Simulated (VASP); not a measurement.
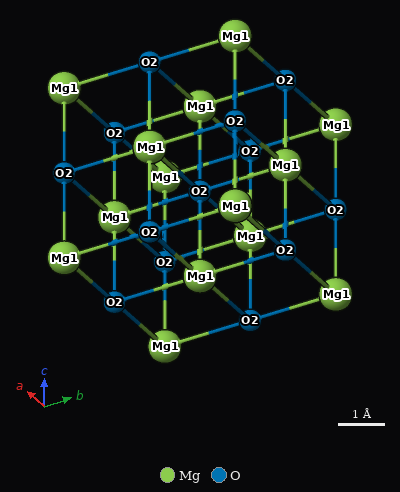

The structure as given in the input (ball-and-stick view of the cell 4 times as large as that of the calculation, set on its symmetry axes, seen at an oblique angle; atoms are numbered from 1 in the order of the input).

**What a change does: single-point calculation on MgO**

System: MgO (2 atoms in the cell).
Method of run 1: DFT, plane waves, PAW, settings varied from a r2SCAN run (VASP 6.6.1).

The structure was built on a prototype by a generator. The geometry comes from this level: r2SCAN (a point of a series of strains). 

## INCAR, run 1
```
ENCUT = 520.000000
SIGMA = 0.010000
EDIFF = 1.00e-07
ALGO = Normal
METAGGA = R2SCAN
PREC = Accurate
IBRION = -1
ISIF = 2
ISMEAR = 0
NBANDS = 11
NSW = 0
LASPH = .TRUE.
LCHARG = .FALSE.
LWAVE = .FALSE.
LREAL = .FALSE.
NELM = 69
```

## KPOINTS, run 1
```
KPOINTS created by Atomic Simulation Environment
0
Monkhorst-Pack
10 10 10
0 0 0
```

## POSCAR, run 1
```
Mg O
 1.0000000000000000
     0.0000000000000000    2.1652324378999999    2.1652324378999999
     2.1652324378999999    0.0000000000000000    2.1652324378999999
     2.1652324378999999    2.1652324378999999    0.0000000000000000
 Mg  O
   1   1
Cartesian
  0.0000000000000000  0.0000000000000000  0.0000000000000000
  2.1652324378999999  2.1652324378999999  2.1652324378999999
```

Command:
```bash
mpirun -np 1 vasp_std
```

Hardware: 1 CPU thread, shared host.

## OSZICAR and lines of OUTCAR (run 1)
```
N       E                     dE             d eps       ncg     rms          rms(c)
DAV:   1     0.787846123732E+01    0.78785E+01   -0.47122E+03  2780   0.665E+02
DAV:   2    -0.192240472665E+02   -0.27103E+02   -0.26477E+02  2818   0.137E+02
DAV:   3    -0.198342289897E+02   -0.61018E+00   -0.60952E+00  2902   0.180E+01
DAV:   4    -0.198360741533E+02   -0.18452E-02   -0.18451E-02  2684   0.110E+00
DAV:   5    -0.198360810953E+02   -0.69420E-05   -0.69420E-05  2840   0.681E-02    0.676E+00
DAV:   6    -0.159855628662E+02    0.38505E+01   -0.59310E+00  2579   0.127E+01    0.196E+00
DAV:   7    -0.160698390124E+02   -0.84276E-01   -0.18023E-01  2759   0.310E+00    0.145E+00
DAV:   8    -0.160832616514E+02   -0.13423E-01   -0.63454E-02  2522   0.251E+00    0.515E-01
DAV:   9    -0.160802262325E+02    0.30354E-02   -0.90454E-03  2678   0.625E-01    0.152E-01
DAV:  10    -0.160800524342E+02    0.17380E-03   -0.10234E-03  2651   0.229E-01    0.189E-02
DAV:  11    -0.160800577461E+02   -0.53119E-05   -0.13785E-05  2762   0.310E-02    0.655E-03
DAV:  12    -0.160800569181E+02    0.82804E-06   -0.41449E-07  2699   0.423E-03    0.394E-03
DAV:  13    -0.160800565556E+02    0.36251E-06   -0.93218E-07  2693   0.664E-03    0.127E-04
DAV:  14    -0.160800565753E+02   -0.19784E-07   -0.43152E-09  1321   0.643E-04
   1 F= -.16080057E+02 E0= -.16080057E+02  d E =-.110484E-50
[... from OUTCAR:]
   NELECT =       8.0000    total number of electrons
 E-fermi :   2.2820
  free  energy   TOTEN  =       -16.0800565753 eV
  energy  without entropy=      -16.0800565753  energy(sigma->0) =      -16.08005658
```

For run 2 the input was changed thus:
```diff
-EDIFF = 1.00e-07
-NELM = 69
+EDIFF = 1e-08
+ISPIN = 2
+MAGMOM = 0.5 -0.5
+NELM = 68
-Monkhorst-Pack
+Gamma
```

How does run 2 compare with run 1?

With the same functional and potentials, run 2 lies 0.01 meV per atom higher (other lines of the input change too). With spin allowed, the net moment of the cell comes to 0.00 μB. The SCF takes 16 iterations against 14. The irreducible k-points go from 110 to 47.

## OSZICAR and lines of OUTCAR (run 2)
```
N       E                     dE             d eps       ncg     rms          rms(c)
DAV:   1     0.853710780972E+01    0.85371E+01   -0.46921E+03  2316   0.659E+02
DAV:   2    -0.190972921135E+02   -0.27634E+02   -0.26974E+02  2358   0.139E+02
DAV:   3    -0.197296672910E+02   -0.63238E+00   -0.63188E+00  2533   0.184E+01
DAV:   4    -0.197314160065E+02   -0.17487E-02   -0.17487E-02  2275   0.109E+00
DAV:   5    -0.197314226647E+02   -0.66583E-05   -0.66583E-05  2428   0.672E-02    0.705E+00
DAV:   6    -0.159810871303E+02    0.37503E+01   -0.61298E+00  2161   0.126E+01    0.196E+00
DAV:   7    -0.160691000555E+02   -0.88013E-01   -0.20188E-01  2326   0.320E+00    0.146E+00
DAV:   8    -0.160760971680E+02   -0.69971E-02   -0.68277E-02  2170   0.249E+00    0.570E-01
DAV:   9    -0.160799768112E+02   -0.38796E-02   -0.12278E-02  2158   0.743E-01    0.152E-01
DAV:  10    -0.160799022497E+02    0.74562E-04   -0.11632E-03  2239   0.246E-01    0.566E-02
DAV:  11    -0.160800447937E+02   -0.14254E-03   -0.13287E-04  2248   0.798E-02    0.365E-02
DAV:  12    -0.160800463496E+02   -0.15559E-05   -0.34932E-05  2194   0.450E-02    0.111E-02
DAV:  13    -0.160800471782E+02   -0.82852E-06   -0.52448E-06  2236   0.190E-02    0.269E-03
DAV:  14    -0.160800460755E+02    0.11027E-05   -0.36206E-07  2401   0.453E-03    0.113E-03
DAV:  15    -0.160800453454E+02    0.73007E-06   -0.12573E-07  2233   0.232E-03    0.609E-04
DAV:  16    -0.160800453435E+02    0.19033E-08   -0.23126E-08  1838   0.928E-04
   1 F= -.16080045E+02 E0= -.16080045E+02  d E =-.252787-124  mag=    -0.0000
[... from OUTCAR:]
   NELECT =       8.0000    total number of electrons
 E-fermi :   2.3602
  free  energy   TOTEN  =       -16.0800453435 eV
  energy  without entropy=      -16.0800453435  energy(sigma->0) =      -16.08004534
```

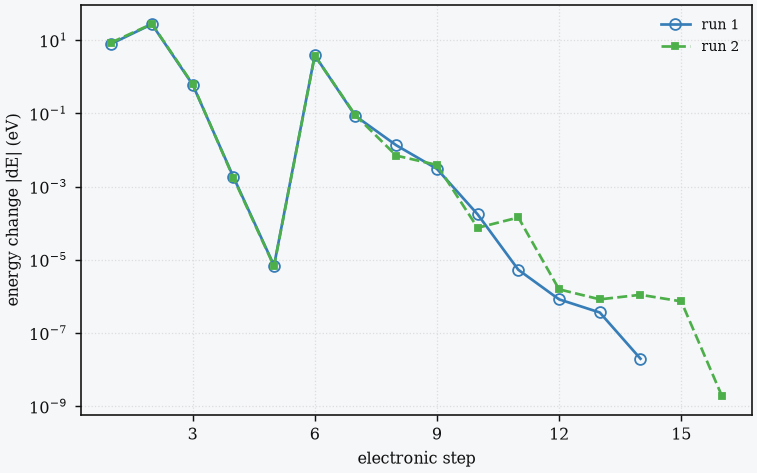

Convergence of the two runs: energy change |dE| against the electronic step. Run 1 takes 14 steps in all, and run 2 takes 16.

## The two runs side by side

```csv
quantity,run 1,run 2
outcome,converged,converged
free energy per atom (eV),−8.0400,−8.0400
gap on the mesh (eV),4.99,–
pressure (GPa),−13.40,−13.40
largest force (eV/Å),0.000,0.000
SCF iterations,14,16
irreducible k-points,110,47
net moment of the cell (μB),–,0.00
```

For both runs: The cell is under a tension of 13.4 GPa at this level, so it is not at its volume of zero pressure.

Of two timed runs behind this (inputs of 2 atoms), the shorter needed 46 s of wall time and the longer 48 s, on one MPI rank of Intel Xeon Platinum 8488C. The machines were shared, so the times are rough.
